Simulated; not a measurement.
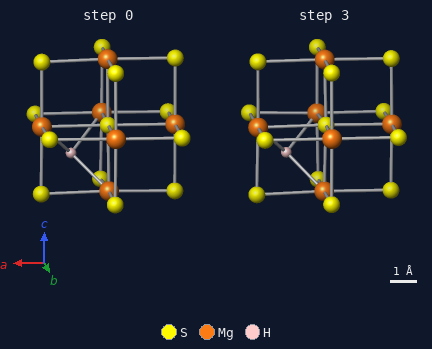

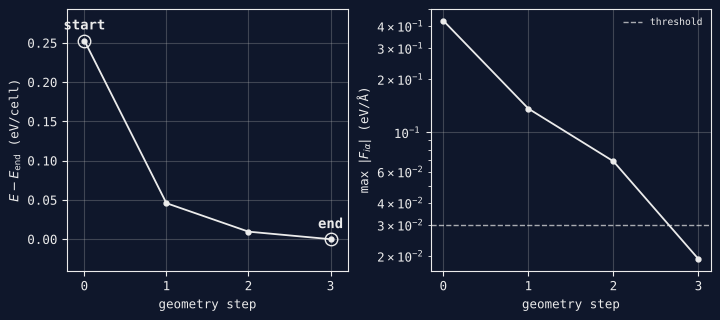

First and last geometry of a relaxation of a defect cell of composition S₃₂Mg₃₂H, with the history of the run. Style: ball-and-stick. Shown: the atoms within 4.2 Å of the atom that moves most (axes of the cell of the calculation), from a free direction.

Theory: DFT, PBEsol, PAW, plane waves. Settings: plane-wave cutoff 420 eV; k-point mesh 1 × 1 × 1; mesh shifted by (0.25, 0.25, 0.25); collinear spin; atoms relaxed in a fixed cell; force threshold 0.03 eV/Å; at most 80 steps.

**What do the curves and the structures tell?**

It converged. The largest moves, 0.088 Å, are those of S atoms. By element the largest moves are S 0.088 Å, Mg 0.072 Å, H 0.069 Å. The cell stays as it was. Some distances before and after: H–Mg 2.242 → 2.142 Å, Mg–S 2.572 → 2.633 Å, Mg–S 2.634 → 2.589 Å, Mg–S 2.591 → 2.635 Å. Among the angles between lasting bonds that change: Mg–S–Mg 90.8° → 87.3°, Mg–S–Mg 88.9° → 91.8°, Mg–S–Mg 90.1° → 87.8°. Over 3 geometry steps the energy falls by 0.253 eV per cell of the calculation. The largest force component goes from 0.43 to 0.019 eV/Å.

```
step  E − E(0), meV/atom  largest force component, eV/Å
   0                0.00                         0.4288
   1               -3.19                         0.1363
   2               -3.75                         0.0686
   3               -3.89                         0.0192
```

Timing: the PBEsol relaxation behind this (65 atoms in its input) needed 6.3 s of wall time on one NVIDIA GB300 GPU, with 8 threads of Arm Neoverse V2. Command: `dft run in.yaml --threads 8 --pin off --max-ram 118750MiB --runs-dir r --events-out ev --progress --plain --backend cuda --devices 0,`. The host was shared with other jobs. The program was a development build.
